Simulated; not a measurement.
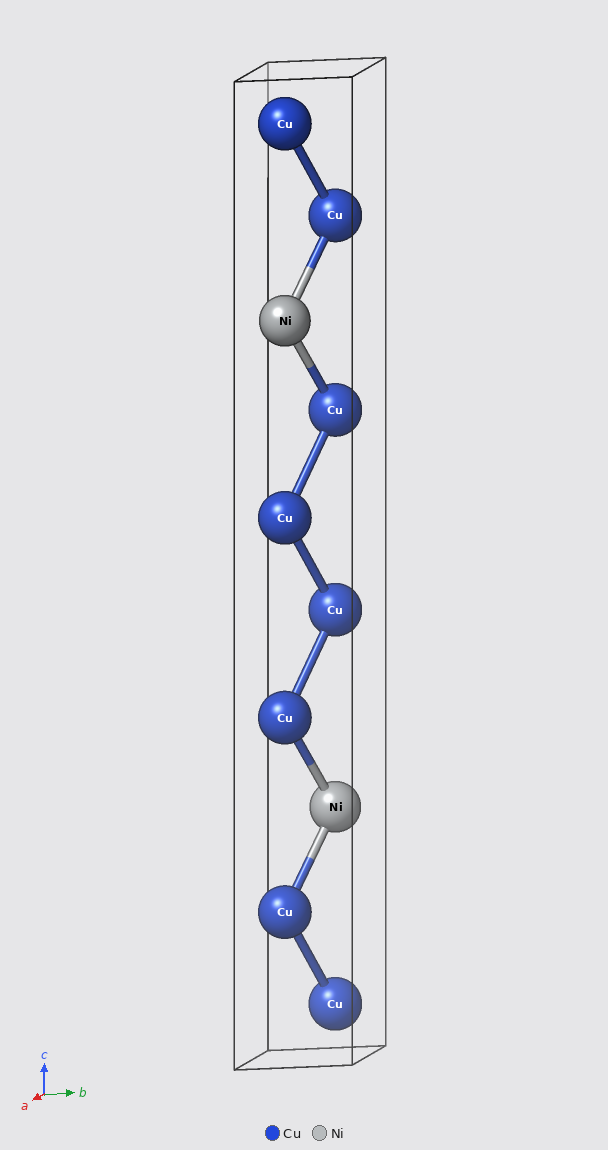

View slightly off an axis, drawn as a ball-and-stick model. The frame is the conventional unit cell; atoms at its boundary are shown with their periodic copies. Cell: a = 2.54 Å, b = 2.54 Å, c = 20.97 Å, α = 90.00°, β = 90.00°, γ = 120.00°.

The cell started as a structure type filled with these elements by a generator (whether the compound takes this form wasn't checked). Earlier steps of the study may have refined or changed the cell and positions. It was run through an electronic-structure code as a DFT input.

State composition, symmetry and coordination.

Answer. It has the composition Cu4Ni. The space group is P6_3/mmc (No. 194); the lattice is primitive hexagonal. With Z = 2, the cell contains 8 Cu, 2 Ni. Ni is linked to six Cu and six Ni in an anticuboctahedral arrangement (about 2.5 Å to Cu, 2.5 Å to Ni). Cu takes two kinds of site: 4f with twelve Cu in an anticuboctahedral arrangement at about 2.5 Å; 4f with nine Cu and three Ni in an anticuboctahedral arrangement (about 2.6 Å to Cu, 2.5 Å to Ni). The bonds build a three-dimensional framework.

Theory: DFT PBE, scalar-relativistic, plane waves, PAW. Numerical settings: 420 eV cutoff, 18×18×2 k-mesh, Gaussian smearing of 0.1 eV, no spin polarisation (a spin-restricted run, not always the ground state).

Is it conducting or gapped at this level?

Answer. No gap: in this calculation bands cross the Fermi level.

Predict the Bader charges.

Answer. Cu +0.01 e; Ni -0.05 e.

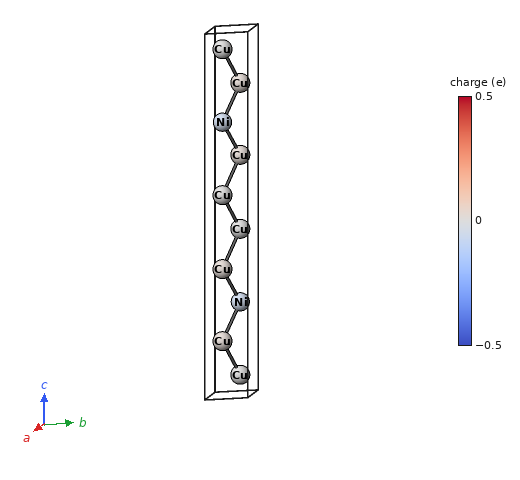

The atoms coloured by those charges. The run's cell of 10 atoms is drawn.

Are forces and stress small enough to call this relaxed?

Answer. Yes. All forces vanish to within 0.01 eV/Å. The pressure is 0.0 GPa, close to zero.

The PBE single point behind this (10 atoms in its input) took 52 s (wall time) on 4 threads of Intel Xeon Platinum 8488C (Sapphire Rapids), with a peak memory of 1.5 GiB. The command was `dft run input.yaml --threads 4 --pin off --max-ram 8192MiB --backend cpu --events-out ev --progress --plain --runs-dir out`. The host was shared with other jobs. The program was a development build.
